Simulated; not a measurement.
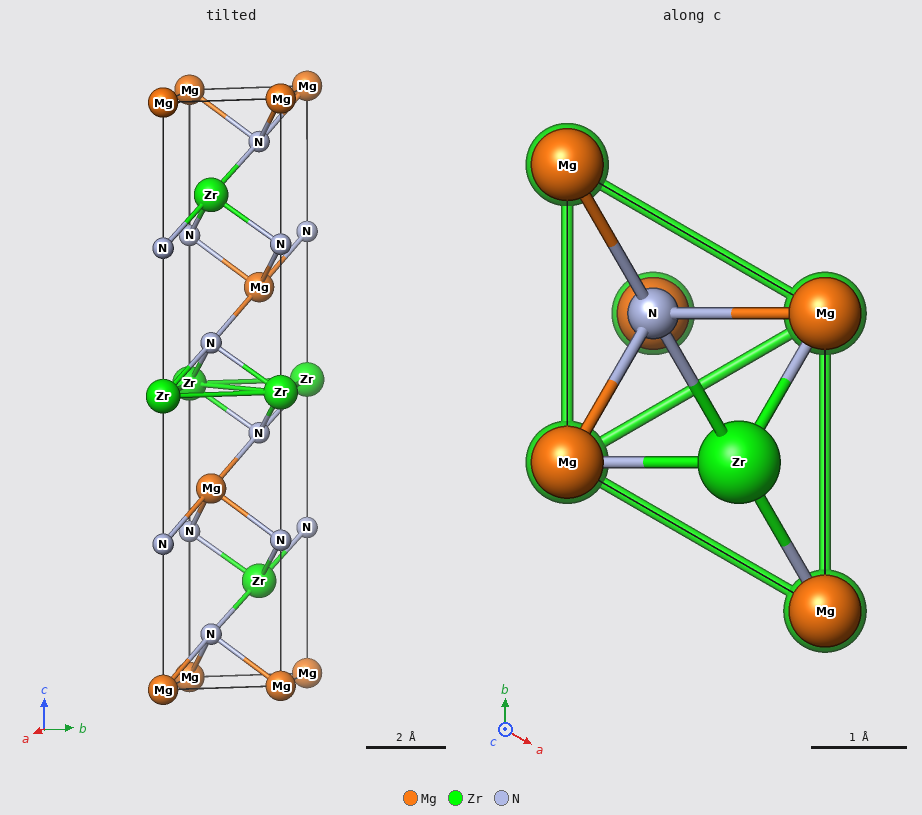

The image is a ball-and-stick drawing of a crystal, viewed slightly off an axis and along the c axis. The conventional unit cell is outlined; an atom on or near a face, edge or corner is repeated at each equivalent position.

MgZrN2, space group R-3m (No. 166), a = 3.133 Å, b = 3.133 Å, c = 14.999 Å, α = 90.00°, β = 90.00°, γ = 120.00°. The starting point was a structure type filled with these elements by a generator (whether the compound takes this form wasn't checked). The cell was then strained or its atoms displaced on purpose. The program was used for an electronic-structure calculation on it.

This one geometry was computed with an electronic-structure code (DFT, plane waves, PAW) at three levels of theory: HSE06, r2SCAN and PBE. It was relaxed with r2SCAN and then strained.

### Which level gives the highest pressure at this volume, and what does that say about its equilibrium volume?

Highest: PBE (19.1 GPa), which points to the largest equilibrium volume. Lowest, with the smallest volume: HSE06 (14.5 GPa). Levels within 0.5 GPa of each other can't be told apart.

### How does the band gap change with the level of theory?

PBE: a gap of 0.91 eV, indirect; r2SCAN: a gap of 1.29 eV, indirect; HSE06: a gap of 1.88 eV, indirect.

### Collect the results in a table.

| level | cutoff (eV) | k-mesh of the run's cell | gap (eV) | pressure (GPa) |
| --- | --- | --- | --- | --- |
| HSE06 | 420 | 6×6×6 | 1.88 | 14.5 |
| r2SCAN | 500 | 10×10×10 | 1.29 | 17.0 |
| PBE | 420 | 10×10×10 | 0.91 | 19.1 |

Gaps are taken on the k-mesh or band path of each run.

Wall-clock times with 4 atoms in the input: PBE single point, 6.2 s; r2SCAN single point, 16 s; HSE06 single point, 3 min. They ran on 2 threads (processor not recorded). The times give a sense of scale, and aren't a controlled comparison. The program was a development build.
